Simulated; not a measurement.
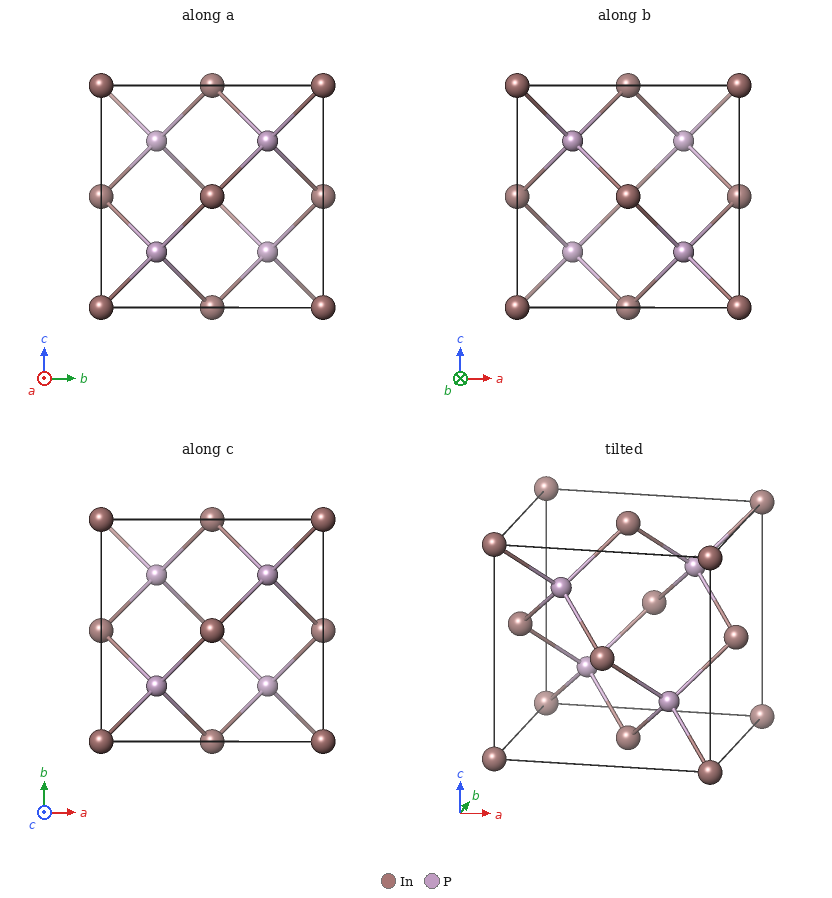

The crystal in a ball-and-stick representation, seen along the a axis, along the b axis, along the c axis and slightly off an axis. The frame is the conventional unit cell; atoms at its boundary are shown with their periodic copies.

Lattice parameters: a = 5.9070 Å, b = 5.9070 Å, c = 5.9070 Å, α = 90.000°, β = 90.000°, γ = 90.000°.

**Reconstruct the structure as a CIF with its space group and independent sites.**

```cif
data_structure
_symmetry_space_group_name_H-M 'F -4 3 m'
_symmetry_Int_Tables_number 216
_cell_length_a 5.9070
_cell_length_b 5.9070
_cell_length_c 5.9070
_cell_angle_alpha 90.000
_cell_angle_beta 90.000
_cell_angle_gamma 90.000
_cell_volume 206.11
loop_
_atom_site_label
_atom_site_type_symbol
_atom_site_symmetry_multiplicity
_atom_site_Wyckoff_symbol
_atom_site_fract_x
_atom_site_fract_y
_atom_site_fract_z
_atom_site_occupancy
In1 In 4 a 0.0000 0.5000 0.5000 1
P1 P 4 d 0.2500 0.2500 0.7500 1
```

It goes back to a structure type filled with these elements by a generator (whether the compound takes this form wasn't checked). What is shown is the relaxed result from the program, DFT r2SCAN, scalar-relativistic, plane waves, PAW.

The r2SCAN cell relaxation behind this (6 atoms in its input) took 6.1 min (wall time) on one thread of Arm Neoverse N1, with a peak memory of 0.76 GiB. Launch command: `dft run input.yaml --threads 1 --pin off --max-ram 2560MiB --backend cpu --events-out ev --progress --plain --runs-dir out`. The host was shared, so the time is rough. The program was a development build.
